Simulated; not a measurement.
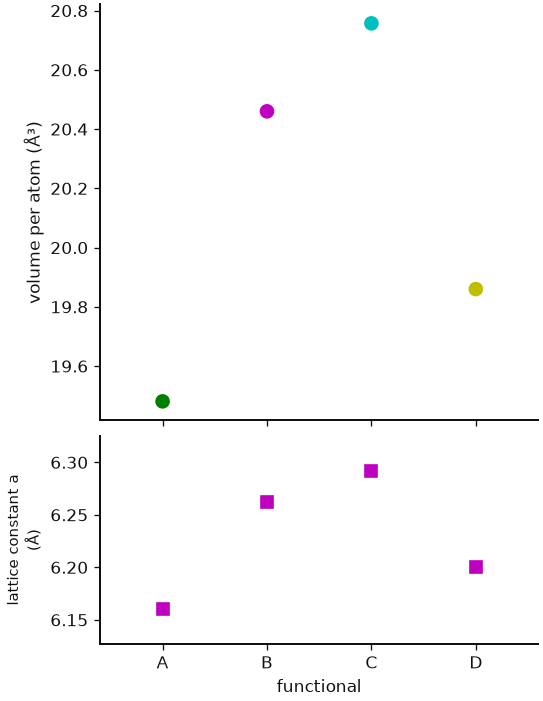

Plotted: volume per atom by functional, with the lattice constant a below, for PtSe₂. The labels are replaced by letters. In alphabetical order the cases are: LDA; PBE; PBEsol; r2SCAN.

Calculation: relaxed lattice of one prototype by several density functionals, zero stress, symmetry kept, spin-unpolarised plane waves.

| setting | value |
| --- | --- |
| prototype | fluorite |
| atoms in cell | 3 |
| periodic directions | 3 |

Which letter stands for which functional?

Answer. A: LDA (19.5 Å³); B: r2SCAN (20.5 Å³); C: PBE (20.8 Å³); D: PBEsol (19.9 Å³).

Time and hardware: 4 timed runs behind this (inputs of 3 atoms) took 4.7 to 14 s of wall time each, on 2 threads of Arm Neoverse V1. The hosts were shared with other jobs. The program was a development build.
